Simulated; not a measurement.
SnS$_{2}$: Wannier-function calculation

The run: Wannier-function calculation of SnS$_{2}$ (R3m, 3 atoms in the cell). Method and program: maximally localised Wannier functions of r2SCAN bands, plane waves, PAW, no spin polarisation.

The structure was built on a prototype by a generator. The geometry comes from this level: r2scan-rvv10. It belongs to a series of runs on one base structure; here: all s p, disentangled.

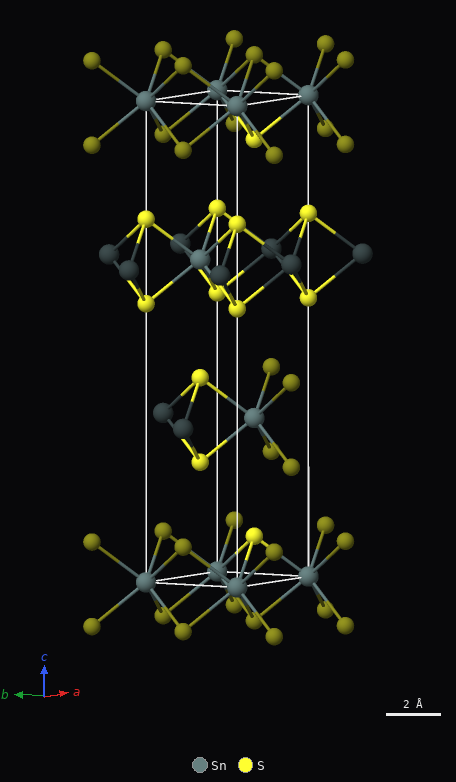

*The input geometry (ball-and-stick view of the cell 3 times as large as that of the calculation, set on its symmetry axes, seen at an oblique angle; neighbours outside the cell are drawn fainter). An atom can appear more than once, as a periodic image.*

Near neighbours in the periodic cell (some may lie outside the picture): Sn has 6 S at 2.61 Å; S has 3 Sn at 2.61 Å.

Input file:
```yaml
crystal:
  lattice:
    - [1.7895413988, 1.0331922083, 6.0811431723]
    - [-1.7895413988, 1.0331922083, 6.0811431723]
    - [0.0, -2.0663844167, 6.0811431723]
  atoms:
    - { symbol: Sn, position: [1.6245e-06, 1.6245e-06, 1.6245e-06] }
    - { symbol: S, position: [0.4211326501, 0.4211326501, 0.4211326501] }
    - { symbol: S, position: [0.2455323921, 0.2455323921, 0.2455323921] }
kpoints:
  mp_grid: { grid: [6, 6, 6] }
  band_path:
    path:
      - [[0.0, 0.0, 0.0], [-0.5, -0.5, -0.5], [-0.5, -0.1859108962249, -0.8140891037751]]
      - [[-0.1859108962249, 0.1859108962249, -0.5], [6.751223541914e-19, -3.466437410651e-17, -0.5], [0.0, 0.0, 0.0], [-3.983033739158e-17, 0.3429554481125, -0.3429554481125]]
      - [[-0.3429554481125, -6.932874821303e-17, -0.6570445518875], [-0.5, -6.932874821303e-17, -0.5], [0.0, 0.0, 0.0]]
    npoints: 10
hamiltonian:
  xc: r2scan
scf:
  occupations: { method: fixed }
  n_extra_bands: 12
output:
  forces: false
  stress: false
  eigenvalues: true
  wannier:
    kmesh: [6, 6, 6]
    projections:
      - { species: S, l: s, shell: 3 }
      - { species: S, l: p, shell: 3 }
      - { species: Sn, l: s, shell: 5 }
      - { species: Sn, l: p, shell: 5 }
    minimise: true
    write_hr: true
    conv_tol: 1.0e-08
    max_iter: 3000
    disentanglement: { window: [-19.03, 23.77], frozen_window: [-1.03, 9.27] }
  write_density: true
  write_potential: true
  elf: true
  volumetric_format: npy
```

File wannier.win:
```
! dft wannier90 interface
! projections by site (counted from 0) and shell: 1 3S, 2 3S, 1 3P, 2 3P, 0 5S, 0 5P
! states of the run's bands (counted from 1): 6-30
num_bands = 25
num_wann  = 12
num_iter  = 2000
conv_tol = 1e-8
conv_window = 5
dis_win_min = -19.03
dis_win_max = 23.77
dis_froz_min = -1.03
dis_froz_max = 9.27
dis_num_iter = 10000
guiding_centres = true
write_hr = true

begin unit_cell_cart
Ang
       1.7895413988088105         1.03319220831158       6.0811431723028315
      -1.7895413988088105         1.03319220831158       6.0811431723028315
                      0.0      -2.0663844166731598        6.081143172294337
end unit_cell_cart

begin atoms_frac
Sn                 1.6245e-6                1.6245e-6                1.6245e-6
S               0.4211326501             0.4211326501             0.4211326501
S               0.2455323921             0.2455323921             0.2455323921
end atoms_frac

mp_grid = 6 6 6
```

Launch command:
```bash
dft run input.yaml --threads 4 --pin off --max-ram 3686MiB --backend cpu --events-out ev --progress --plain --runs-dir out
```

The program's output:
```
basis.fft_grid_basis auto: the FFT boxes are laid along the combinations [[1, -1, 0], [0, 1, 0], [0, -1, 1]] of the cell's own vectors, 3.579, 6.423 and 3.579 Å long. The dense box has 27×48×27 points. Along the cell's own vectors, as sized, it would have 48×48×48, 3.16 times as many. Of the 6 symmetry operations that the crystal satisfies within crystal.symmetry.tolerance (time reversal apart; of a slab, those that keep its plane) the dense box along the cell's own vectors carries 6, and the one as laid loses 4 of those. basis.fft_grid_basis: typed keeps the cell's own vectors: state it where this run's energies or levels are differenced outside the engine with another run's, or held beside a run that keeps those vectors. Those combinations have planes normal to reciprocal vector 3, as the cell's own vectors have. Each planar average written beside output.write_density, output.write_potential has a row for each plane of the box: 27. The volumetric files lie along those combinations, not along the cell's own vectors: a cube or XSF file states them, and fields.json those of NumPy files.
scf.n_extra_bands = 12 over 13 filled bands (N_el = 26.0): the run solves 25 bands
Engine: dft, aarch64-unknown-linux-gnu
Pseudopotentials: kind: paw
Pseudopotential: Sn, paw, valence charge 14, recommended cutoff 500 eV (meta_gga), Sn.paw
Pseudopotential: S, paw, valence charge 6, recommended cutoff 500 eV (meta_gga), S.paw
Functional definition: r2SCAN
  parameter k0 = 0.174
  parameter k1 = 0.065
  parameter a1 = 4.9479
  exchange = r2scan_x(k0 = k0, k1 = k1, a1 = a1)
  correlation = r2scan_c
Crystal: 3 atoms, lattice volume = 67.462 Å³
Basis set: ecut = 500 eV, 1745 PW (Γ), FFT grids on a1−a2, a2, −a2+a3, exchange–correlation on 108×192×108 points (64 copies of the dense FFT grid, shifted against one another)
Bands: 25, of which v1, the nominal top of the filled ones, is band 13 counted from 1 (12 counted from 0)
Symmetry: 6 space group operations
Space group: R3m (ITA 160), of the structure as read, at distance tolerance 4.1e-5 Å
k-points: 32 of 216 (time reversal used)
Non-local potential: Sn, projectors of the file, l = 0: 2, l = 1: 2, l = 2: 2, l = 3: 2
Non-local potential: S, projectors of the file, l = 0: 2, l = 1: 2, l = 2: 2
PAW form: soft (Blöchl's): semilocal exchange-correlation on the pseudo side does not see the compensation charge
PAW frozen core: Sn, regenerated for the run's functional (the file was generated under x = pbe(κ = 0.804, μ = 0.2195149727645171), c = pbe(β = 0.06672455060314922))
PAW frozen core: S, regenerated for the run's functional (the file was generated under x = pbe(κ = 0.804, μ = 0.2195149727645171), c = pbe(β = 0.06672455060314922))
PAW one-centre angular grid: Sn, 590 points (default); XC on 249 of its mesh's 2787 points in the sphere
PAW one-centre angular grid: S, 302 points (default); XC on 160 Gauss nodes
Initial density: superposition of atomic densities (neutral atoms: chi_scale 0, normalization atom), corrected by the library's trained network
Initial wavefunctions: pseudopotential atomic-orbital guess
Functional: x = r2scan, c = r2scan; τ floored in thin density (d = 2e-4 eV/Å³)
SCF iter   1: F=—  HF=-7850.750020 eV  |F-HF|=—  |Δ(HF+E_count)|=         —  Δρ=7.10e-3  dr2=3.77e-2  dr2_τ=1.66e-2  ethr=1.77e-3  ⟨swp⟩=5.0  Hψ=3326  notcnv=0  defer=312
preconditioner: auto → none  [insulator: Δε(μ)=0.820 eV  Ē_g=21.142 eV  n_scr=16 (ndim 8)  ℏωp=23.1 eV  f_vac=0.016  ε∞_Penn≈2.2]
SCF iter   2: F=—  HF=-7850.783333 eV  |F-HF|=—  |Δ(HF+E_count)|=   3.33e-2  Δρ=3.76e-3  dr2=1.33e-2  dr2_τ=3.15e-4  ethr=1.45e-4  ⟨swp⟩=2.4  Hψ=1357  notcnv=0  defer=316
SCF iter   3: F=—  HF=-7850.781597 eV  |F-HF|=—  |Δ(HF+E_count)|=   1.74e-3  Δρ=2.08e-3  dr2=3.02e-3  dr2_τ=6.95e-5  ethr=5.11e-5  ⟨swp⟩=2.2  Hψ=797  notcnv=0  defer=319
SCF iter   4: F=—  HF=-7850.781564 eV  |F-HF|=—  |Δ(HF+E_count)|=   3.34e-5  Δρ=9.20e-4  dr2=5.00e-4  dr2_τ=5.34e-6  ethr=1.16e-5  ⟨swp⟩=2.1  Hψ=651  notcnv=0  defer=319
SCF iter   5: F=—  HF=-7850.781597 eV  |F-HF|=—  |Δ(HF+E_count)|=   3.32e-5  Δρ=2.20e-4  dr2=2.99e-5  dr2_τ=3.21e-7  ethr=1.92e-6  ⟨swp⟩=2.7  Hψ=816  notcnv=0  defer=297
SCF iter   6: F=—  HF=-7850.781603 eV  |F-HF|=—  |Δ(HF+E_count)|=   6.20e-6  Δρ=4.13e-5  dr2=1.65e-6  dr2_τ=6.08e-8  ethr=1.15e-7  ⟨swp⟩=2.0  Hψ=724  notcnv=0  defer=240
SCF iter   7: F=—  HF=-7850.781603 eV  |F-HF|=—  |Δ(HF+E_count)|=   6.69e-8  Δρ=1.25e-5  dr2=1.62e-7  dr2_τ=8.39e-9  ethr=6.34e-9  ⟨swp⟩=2.1  Hψ=765  notcnv=0  defer=240
SCF iter   8: F=-7850.781603 eV  HF=-7850.781603 eV  |F-HF|=1.45e-8  |Δ(HF+E_count)|=   2.68e-8  Δρ=4.66e-6  dr2=8.14e-9  dr2_τ=3.83e-10  ethr=3.85e-10  ⟨swp⟩=8.7  Hψ=4563  notcnv=0
SCF 1 converged in 8 iterations: F = -7850.781603 eV  dr2 = 8.14e-9
  greatest PAW one-centre occupation: 0.993 electrons in one spin orbital (limit 2), on the Sn atom at site 0 (counted from 0), in its partial waves of l = 2
```

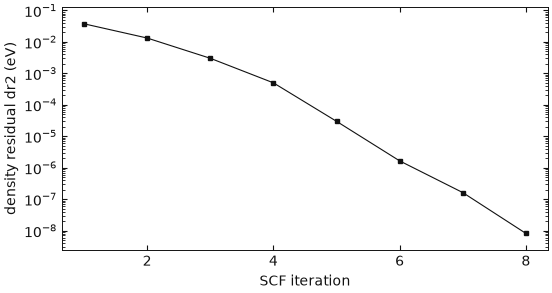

*Convergence of the self-consistent field: density residual dr2 against the SCF iteration.*

The residual falls at every step.

```
NSCF: frozen V_eff on 73 k-points
NSCF: frozen V_eff on 34 k-points
the Wannier pass solved 34 of the 216 points of its mesh, and has the states at the others by symmetry: states obtained by the crystal's operations at points that were solved too leave a residual of 4.03e-13 eV (read by the count's bands and the next), within 5.56e-6 eV
NSCF: frozen V_eff on 34 k-points
the Wannier pass solved 34 of the 216 points of its mesh, and has the states at the others by symmetry: states obtained by the crystal's operations at points that were solved too leave a residual of 3.04e-13 eV (read by the count's bands and the next), within 5.56e-6 eV
SCF converged after 8 iterations
Free energy (F): -7850.781603 eV
Harris-Foulkes:  -7850.781603 eV  (|F-HF|=1.45e-8)
Internal energy: -7850.781603 eV  (E = F + TS)
E sigma→0 (E₀):  -7850.781603 eV
Fermi energy:    6.965673 eV
--- Per-component energies (eV) ---
  E_band       = -131.103132
  E_kinetic    = 399.398314
  E_local      = -1552.896230  (includes V_loc(G=0)·N_el)
  E_nonlocal   = 26.088461
  E_hartree    = 827.298178
  E_xc         = -555.460181
  E_vxc        = -289.891486  (∫ρ·V_xc dr)
  E_paw        = -5384.431299  (= ΣΔE_a)
  E_vpaw       = -383.534887  (= ΣTr[D̂ρ^β])
  E_aug_tail   = 0.000001  (compensation charges beyond the density's cutoff)
  E_vtau       = 15.136806  (kinetic-family band-sum trace: ∫τ·v_τ [+ j·A + Jᵃ·Aᵃ] dr)
  E_ewald      = -1611.294634
  E_core_change = 0.515786  (= ΣΔE_core)
  E_smearing   = -0.000000  (= −TS)
  E_closure    = -0.000000  (closes the sum)
  Σ components = -7850.781603   (vs F -7850.781603, Δ=0.00e0)
--- Band table (eV; the first three rows and the last of 32) ---
  k-point 0: bands = ["-15.4120", "-15.4120", "-15.3070", "-15.2906", "-15.2906", "-7.8803", "-5.8374", "0.1474", "5.9618", "5.9618", "6.3406", "6.6277", "6.6277", "7.8667", "12.2936", "12.2936", "12.3631", "15.1046", "16.9094", "16.9094", "17.7818", "17.8499", "17.8499", "17.9700", "19.7669"]
  k-point 1: bands = ["-15.4200", "-15.3888", "-15.3131", "-15.2947", "-15.2930", "-7.5491", "-5.6039", "0.3299", "3.9649", "5.1062", "5.4893", "6.4129", "6.7810", "8.9886", "11.3105", "12.8458", "13.0582", "15.2654", "15.7081", "16.3899", "17.5622", "18.1652", "18.3647", "19.6698", "20.0788"]
  k-point 2: bands = ["-15.4386", "-15.3570", "-15.3418", "-15.3028", "-15.2633", "-6.7000", "-5.0745", "0.0053", "2.4603", "3.4177", "4.7431", "6.0275", "6.7199", "8.3974", "10.2464", "12.5421", "13.3432", "15.2422", "16.3950", "17.4706", "18.9545", "19.0127", "19.4953", "20.0973", "20.5952"]
  k-point 31: bands = ["-15.4120", "-15.4120", "-15.3068", "-15.2906", "-15.2906", "-7.6737", "-6.2729", "1.3119", "4.2523", "5.8294", "5.8294", "6.8133", "6.8133", "8.9533", "12.0839", "12.2030", "12.2030", "14.9131", "16.8481", "16.8481", "17.6584", "17.6584", "17.7262", "19.1101", "20.8474"]
Wannier search: line search 1 of at most 3000: gauge-dependent spread (as the search counts it) 6.7889920 Å², largest recent change 1.8e0 Å² and fall left 5.1e-3 Å² against conv_tol 1.0e-8 Å², 0 stops escaped
```

File rho_z.tsv:
```
# z_ang	rho[e/angstrom^3]
# format = dft-planar-average/11
# lattice	1.789541399	1.033192208	6.081143172
# lattice	-1.789541399	1.033192208	6.081143172
# lattice	0.000000000	-2.066384417	6.081143172
# sites	3
# site	50	0.000000000	-0.000000000	0.000029636
# site	16	0.000000000	-0.000000000	7.682903819
# site	16	0.000000000	-0.000000000	4.479352889
0.000000	7.048984e-1
0.237875	7.076716e-1
0.475751	6.632334e-1
0.713626	5.934528e-1
0.951502	5.223415e-1
1.189377	4.657998e-1
1.427252	4.285500e-1
1.665128	4.068401e-1
1.903003	3.930995e-1
2.140879	3.800880e-1
2.378754	3.635285e-1
2.616629	3.427652e-1
2.854505	3.195013e-1
3.092380	2.955995e-1
3.330255	2.715508e-1
3.568131	2.467263e-1
3.806006	2.209457e-1
4.043882	1.958196e-1
4.281757	1.748923e-1
4.519632	1.629886e-1
4.757508	1.657969e-1
4.995383	1.897583e-1
5.233259	2.411432e-1
5.471134	3.230920e-1
5.709009	4.307503e-1
5.946885	5.475598e-1
6.184760	6.474613e-1
```

File v_z.tsv:
```
# z_ang	v_es[eV]	v_tot[eV]
# format = dft-planar-average/11
# xc	r2scan
# density_cutoff_ev	2000
# datasets	Sn=:simpson_from_first_knot:soft:shift=0	S=:simpson_from_first_knot:soft:shift=0
# lattice	1.789541399	1.033192208	6.081143172
# lattice	-1.789541399	1.033192208	6.081143172
# lattice	0.000000000	-2.066384417	6.081143172
# sites	3
# site	50	0.000000000	-0.000000000	0.000029636
# site	16	0.000000000	-0.000000000	7.682903819
# site	16	0.000000000	-0.000000000	4.479352889
0.000000	7.294284e0	-4.110224e0
0.237875	6.395764e0	-5.421166e0
0.475751	5.218284e0	-6.874998e0
0.713626	3.998823e0	-8.214114e0
0.951502	2.898686e0	-9.326217e0
1.189377	1.983618e0	-1.024490e1
1.427252	1.329179e0	-1.086765e1
1.665128	1.034812e0	-1.106142e1
1.903003	1.135499e0	-1.082065e1
2.140879	1.552066e0	-1.021746e1
2.378754	2.179434e0	-9.368867e0
2.616629	2.985745e0	-8.276754e0
2.854505	3.937474e0	-6.940245e0
3.092380	4.908230e0	-5.521477e0
3.330255	5.783208e0	-4.159681e0
3.568131	6.552257e0	-2.945450e0
3.806006	7.267497e0	-1.834656e0
4.043882	7.884769e0	-8.255441e-1
4.281757	8.226800e0	-1.583200e-1
4.519632	8.199018e0	7.810276e-2
4.757508	7.919677e0	-4.923536e-2
4.995383	7.624662e0	-4.378938e-1
5.233259	7.481191e0	-9.060288e-1
5.471134	7.527351e0	-1.368299e0
5.709009	7.694745e0	-1.829007e0
5.946885	7.838449e0	-2.350555e0
6.184760	7.764929e0	-3.080451e0
```

File wannier.spreads.toml:
```
omega_i_ang2 = 13.512713454704368
omega_d_ang2 = 0.02263456768573633
omega_od_ang2 = 2.932703987257836
omega_total_ang2 = 16.46805200964794
least_projectability = 0.8328798384613055
b_vectors_match_mmn = true
n_iter = 52
converged = true
rejected_fitted_steps = 2
dis_converged = true
dis_n_iter = 256
dis_n_moved = 0
dis_level_miss = 0.0023769012454355363

[[wannier]]
r = [0.44710099816051213, -0.2581341056485327, 7.861425389665412]
spread = 1.1137707754446353

[[wannier]]
r = [0.00000013332657498758602, 0.5162678698506717, 7.861425364124509]
spread = 1.1137708130067168

[[wannier]]
r = [-0.44710113881315516, -0.2581337599779281, 7.861425297090189]
spread = 1.113770907556706

[[wannier]]
r = [0.44477680674198095, -0.2567920178536203, 4.29957603186995]
spread = 1.1210102272435272

[[wannier]]
r = [-0.44477684602787665, -0.25679201050350337, 4.299576198098447]
spread = 1.121010280424123

[[wannier]]
r = [-0.00000004334881437618572, 0.5135840250883296, 4.299576122551488]
spread = 1.1210103296085094

[[wannier]]
r = [0.00000008622368478799859, 0.000000007963339661904565, 4.984265181174697]
spread = 1.1387985893209382

[[wannier]]
r = [0.0000000020337147746109164, -0.000000005344373802022381, 7.177025463002071]
spread = 1.140242352517447

[[wannier]]
r = [-0.00000017021906377944976, -0.672270424734393, 0.20376517087604545]
spread = 1.8360354472198568

[[wannier]]
r = [-0.5822020666487192, 0.33613333209510826, 0.20376961154345213]
spread = 1.8360363506124053

[[wannier]]
r = [0.5822013761027495, 0.3361333531142475, 0.20377099532646428]
spread = 1.8360365318746406

[[wannier]]
r = [0.0000008446111870041974, 0.000003676401108289785, -0.5978272191612615]
spread = 1.9765594048161426

[[curvature_check]]
after_line_search = 27
omega_tilde_before_ang2 = 3.6996006183940318
krylov_steps = 48
lowest_ritz_value_ang2 = -1.532247383979852
residual_ang2 = 1.9744196831664093e-17
settled = true
first_negative_step = 3
curvature_along_ang2 = -0.9708872683401891
angle_rad = 0.7180647561237559
omega_tilde_after_ang2 = 3.4118375010131228
outcome = "escaped"

[[curvature_check]]
after_line_search = 52
omega_tilde_before_ang2 = 2.9553385549435722
krylov_steps = 37
lowest_ritz_value_ang2 = 0.2019028100439027
residual_ang2 = 1.2274810973374652e-9
settled = true
outcome = "no-negative-curvature"
```

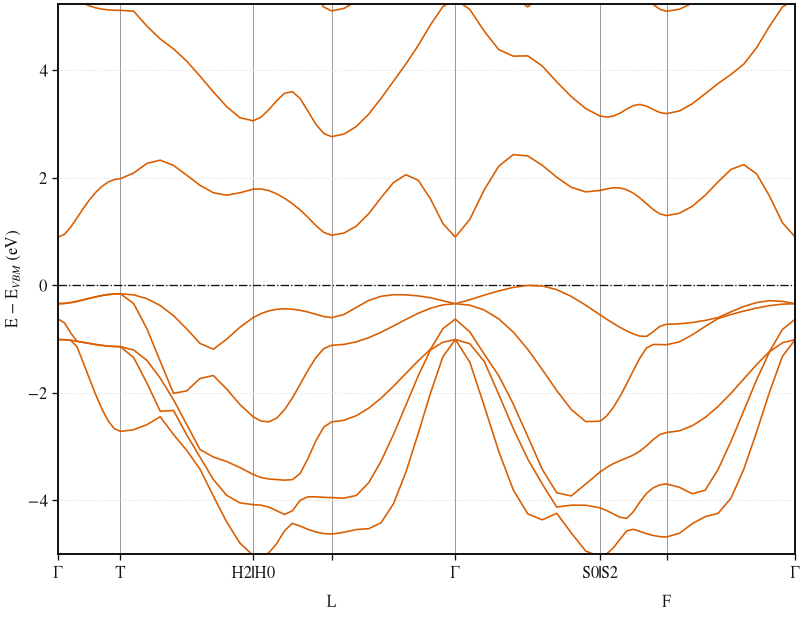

*Band structure along Γ–T–H2|H0–L–Γ–S0|S2–F–Γ, with energies from the valence-band top.*

There is a gap of 0.90 eV on this path, indirect, from between Γ and S0 to Γ.

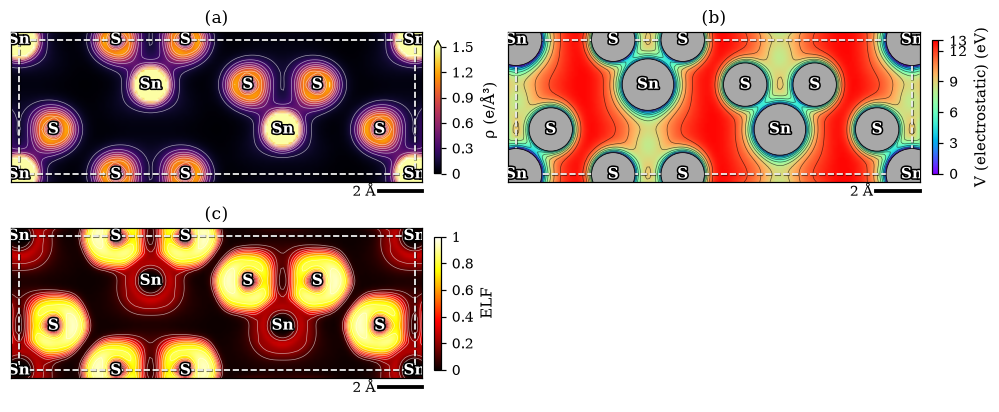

*(a) valence pseudo-density; (b) electrostatic potential energy of an electron; (c) ELF on the (110) plane of the conventional cell. Grey discs, where drawn, cover atomic cores.*

Sn–S (2.61 Å): ρ at the midpoint is about 0.42 e/Å³; the ELF is about 0.60 at the midpoint. Away from the nuclei the density in this plane falls to 0.01 e/Å³ at its lowest. Outside the cores the potential energy rises away from the atoms and is highest about 2.4 Å from the nearest atoms; outside the discs it spans about 12 eV, and its zero is arbitrary. In a PAW calculation such maps are meaningful between the atoms, not at the nuclei.

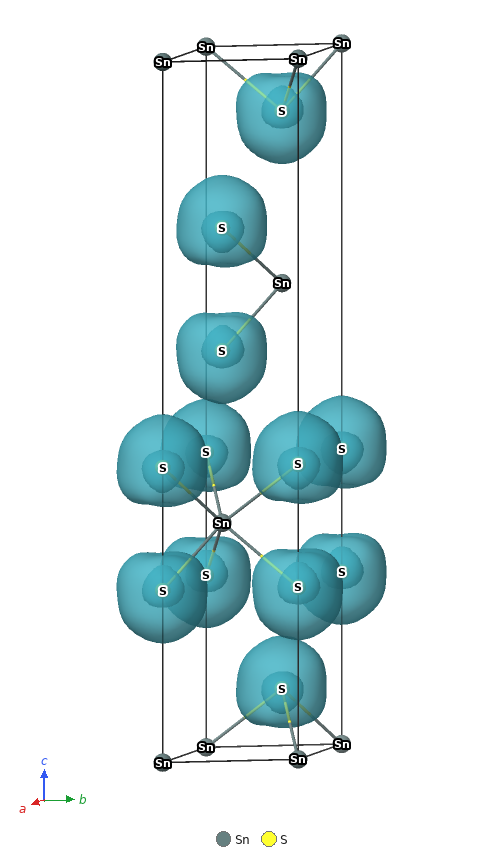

*Isosurface of the ELF at 0.7 (cyan), seen slightly off an axis. Core shells and regions of very low density are left out. Sticks mark near contacts. The outline is the cell set on symmetry axes.*

Values along some short contacts: Sn–S (2.61 Å): the ELF is about 0.60 at the midpoint.

Key numbers:

- outcome: converged
- space group (tolerance 0.01 Å): R3m (160)
- electrons treated: 26
- free energy: −7850.7816 eV
- total spread of the Wannier functions: 16.468 Å²
- Fermi energy: 6.966 eV
- gap on the k-point mesh: 0.81 eV
- hardware: 4 threads of Arm Neoverse V1, 24 GiB of memory available, shared host
- wall time: 15 s (CPU time 57 s)
- peak memory: 0.63 GiB
